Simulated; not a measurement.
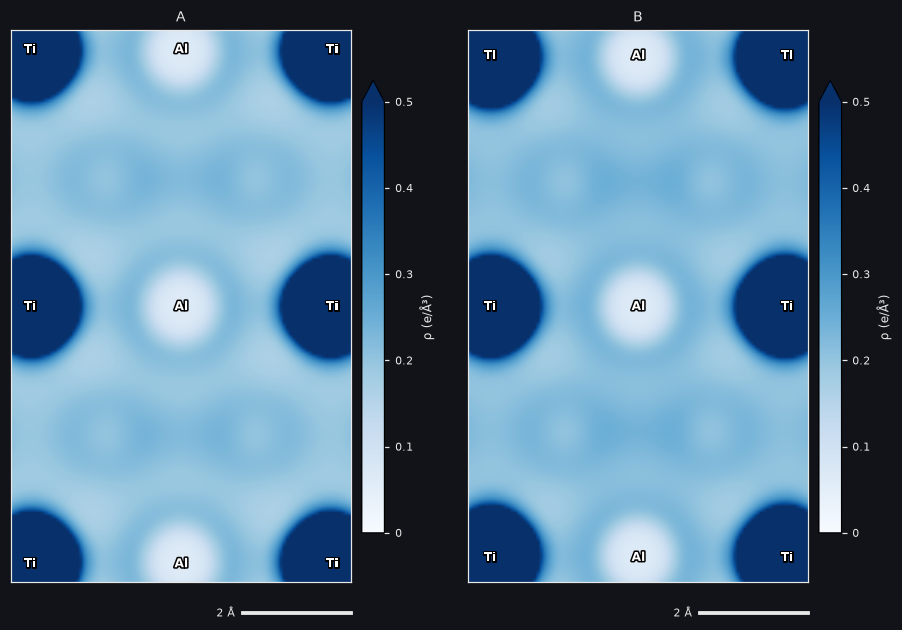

TiAl3. The valence electron density of two cells that differ in size and shape, on the (100) plane of each (indices in the axes of the calculation cell), at one length scale and on one colour scale; one has 15.4 and the other 16.4 Å³ an atom.

Space group P6₃/mmc; a structure generated by program, which may or may not match a known phase; computed without spin polarisation.

Method: DFT PBE, scalar-relativistic, plane waves, PAW.

The larger cell:

```
CELL_PARAMETERS angstrom
5.62162 0.00000 0.00000
-2.81081 4.86847 0.00000
0.00000 0.00000 4.78254
ATOMIC_POSITIONS crystal
Ti 0.33333 0.66667 0.75000
Ti 0.66667 0.33333 0.25000
Al 0.83399 0.66799 0.75000
Al 0.16601 0.33201 0.25000
Al 0.33201 0.16601 0.75000
Al 0.66799 0.83399 0.25000
Al 0.16601 0.83399 0.25000
Al 0.83399 0.16601 0.75000
```

The smaller cell: a = 5.524 Å, b = 5.524 Å, c = 4.665 Å, α = 90.00°, β = 90.00°, γ = 120.00°.

### Which is the denser cell? Describe the effect of the change.

Panel B is the smaller cell, by 6 % in volume. From the larger cell to the smaller, the shortest Ti–Al contact goes from 2.81 to 2.76 Å, and the density at its midpoint from 0.21 to 0.22 e/Å³; the pressure goes from −2.9 to 3.3 GPa.

Run times: of two timed runs behind this (PBE fixed-volume relaxation; inputs of 8 atoms), the shorter needed 15 s of wall time and the longer 17 s, on 4 threads of AMD EPYC 7R43 (Zen 3). Launch command: `dft run input.yaml --threads 4 --pin off --max-ram 8192MiB --backend cpu --events-out ev --progress --plain --runs-dir out`. The hosts were shared with other jobs. The program was a development build.
